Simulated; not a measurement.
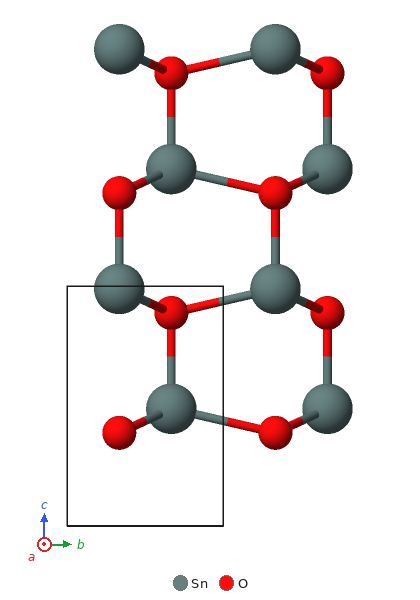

Projection along an edge of the hexagonal mesh, stacking direction c upwards. Every atom sits on one of the three columns of the mesh; call them A, B, C in the order in which they first turn up. The sequence starts with the first layer at or above the cell's origin.

System SnO (space group P6_3mc, No. 186); source of the atomic positions: the geometry relaxed with the program, DFT, PAW plane waves, pbe; the starting structure was generated, so it need not be a known form of this composition.

**Read off the stacking sequence over one period.**

O(A) – Sn(B) – O(B) – Sn(A) (four layers in 5.52 Å).

**How are the O layers alone stacked?**

O layers alone: AB, the hexagonal close-packed type.

**Which positions between or in the O layers do the other atoms fill?**

Sn: two tetrahedral sites (per hexagonal cell).

**What short polytype symbol fits?**

Polytype symbol 2H, the symbol of a tetrahedral polytype (number of double layers in the repeat and lattice).

Timing: the run behind this (4 atoms in its input) took 2.4 min of wall time on 2 threads of Arm Neoverse V1, with a peak memory of 0.42 GiB. The host was shared with other jobs. The program was a development build.
